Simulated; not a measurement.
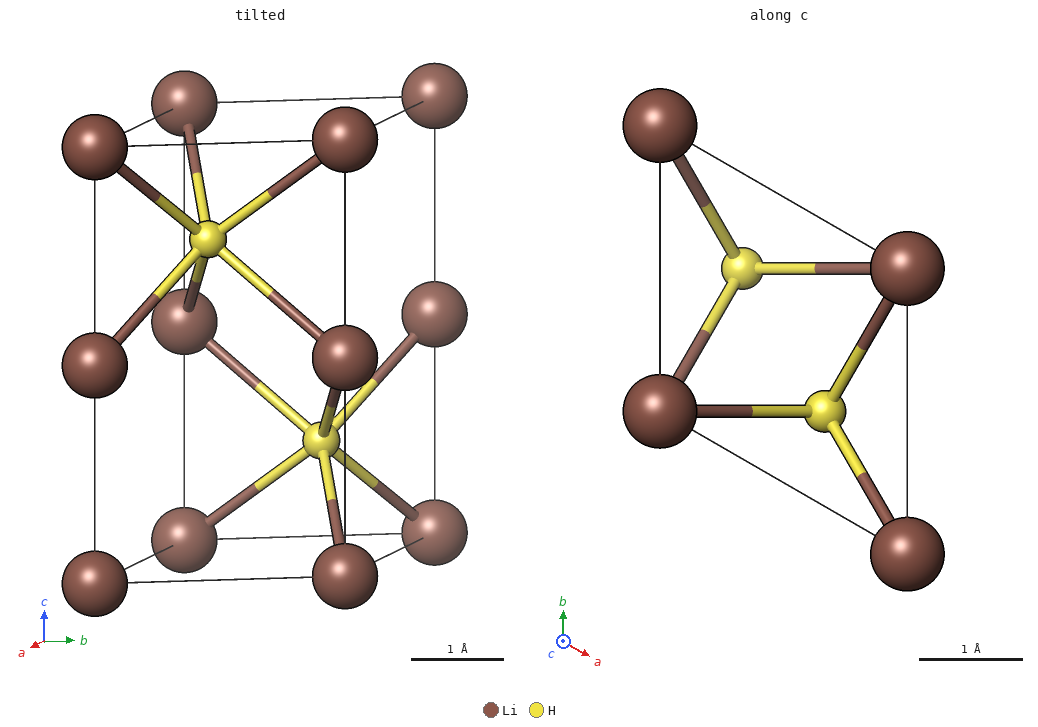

An orthographic ball-and-stick view of the structure, slightly off an axis and along the c axis. One conventional unit cell is framed, with atoms on its boundary repeated.

LiH, space group P6_3/mmc (No. 194), a = 2.78 Å, b = 2.78 Å, c = 4.87 Å, α = 90.00°, β = 90.00°, γ = 120.00°.

Calculation details: unnamed code, G0W0 on PBE, plane waves, PAW; E_cut = 420 eV, a 6×6×4 grid in reciprocal space, no spin polarisation.

> How large a gap does the method give, if there is one?

An insulator with a GW gap of 6.29 eV on the k-mesh; by the Kohn–Sham levels that the GW step starts from, with a gap of 4.35 eV, indirect; the smallest direct gap is 4.95 eV.

Its origin is a structure type filled with these elements by a generator (whether the compound takes this form wasn't checked). Earlier steps of the study may have refined or changed the cell and positions. The program was used for an electronic-structure calculation on it.

Timing: the run behind this (4 atoms in its input) took 50 s of wall time on 2 threads of Intel Xeon at 2.5 GHz (Skylake/Cascade Lake), with a peak memory of 0.34 GiB. The host was shared, so the time is rough. The program was a development build.
